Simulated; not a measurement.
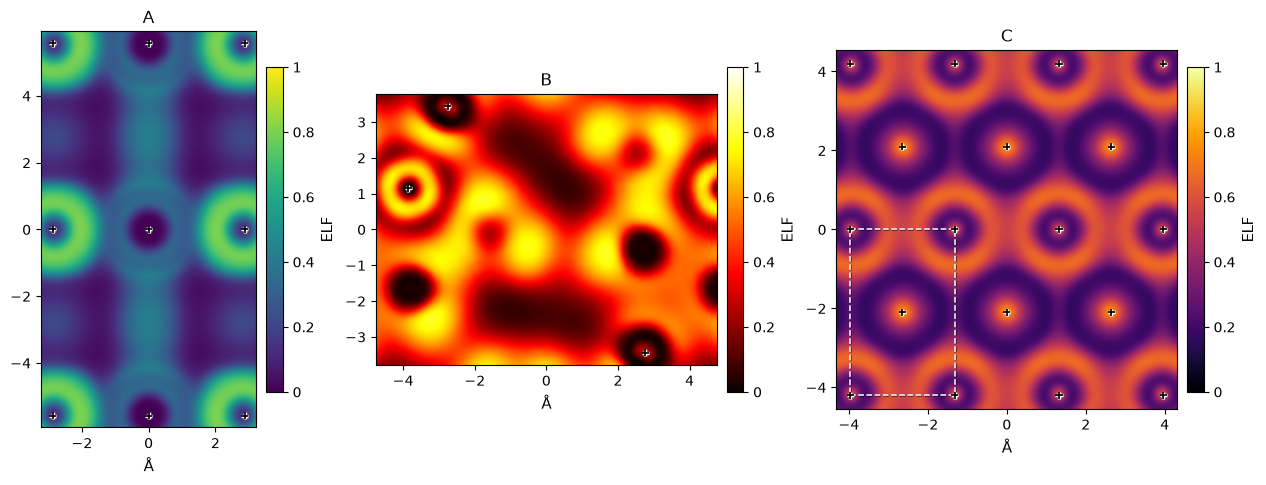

The electron localisation function of 3 systems, each on a plane through atoms (crosses mark nuclei in the plane).

Level of theory: DFT PBE, scalar-relativistic, plane waves, PAW.

System 1: SnSe, the (110) plane of the conventional cell. Space group P6/mmm; a structure generated by program, which may or may not match a known phase.

```yaml
crystal:
  lattice:
    - [3.22312, 0.00000, 0.00000]
    - [-1.61156, 2.79130, 0.00000]
    - [0.00000, 0.00000, 5.74663]
  atoms:
    - { symbol: Sn, position: [0.00000, 0.00000, 0.00000] }
    - { symbol: Se, position: [0.00000, 0.00000, 0.50000] }
```

System 2: Al5W, the (111) plane of the conventional cell. Space group P-6m2; a structure generated by program, which may or may not match a known phase; computed without spin polarisation.

```xyz
6
Lattice="4.4028 0.0000 0.0000 -2.2014 3.8129 0.0000 0.0000 0.0000 7.6385" Properties=species:S:1:pos:R:3 pbc="T T T"
Al    0.0000    2.5419    1.3192
Al    0.0000    2.5419    6.3193
Al    2.2014    1.2710    2.5666
Al    2.2014    1.2710    5.0719
Al    0.0000    0.0000    0.0000
W     2.2014    1.2710    0.0000
```

System 3: SiNi, the (011) plane of the conventional cell. Space group P4/mmm; a structure generated by program, which may or may not match a known phase; computed without spin polarisation.

```
Si Ni
1.0
     2.64340    0.00000    0.00000
     0.00000    2.64340    0.00000
     0.00000    0.00000    3.25874
Si Ni
1 1
Cartesian
  0.0000 0.0000 0.0000
  1.3217 1.3217 1.6294
```

> Match each panel to its system.

Panel A is system 1, SnSe: the plane holds Sn and Se. Sn–Se (2.87 Å): the ELF is about 0.45 at the midpoint and 0.30 at its lowest between the atoms. Panel B is system 2, Al5W: the plane holds Al and W. Al–W (2.54 Å): the ELF is about 0.55 at the midpoint. Panel C is system 3, SiNi: the plane holds Si and Ni. Si–Ni (2.48 Å): the ELF peaks at about 0.65 in the valence shell of Si, 0.9 Å from its nucleus, and is about 0.45 at the midpoint.

Wall-clock times: PBE cell relaxation (2 runs, 2 atoms), 30 to 92 s each; PBE single point (6 atoms), 4.3 min. They ran on one thread of various Intel Xeon processors. Launch command: `dft run input.yaml --threads 1 --pin off --max-ram 2560MiB --backend cpu --events-out ev --progress --plain --runs-dir out`. Each time covers all that its run computed. The hosts were shared, and the program was a development build.
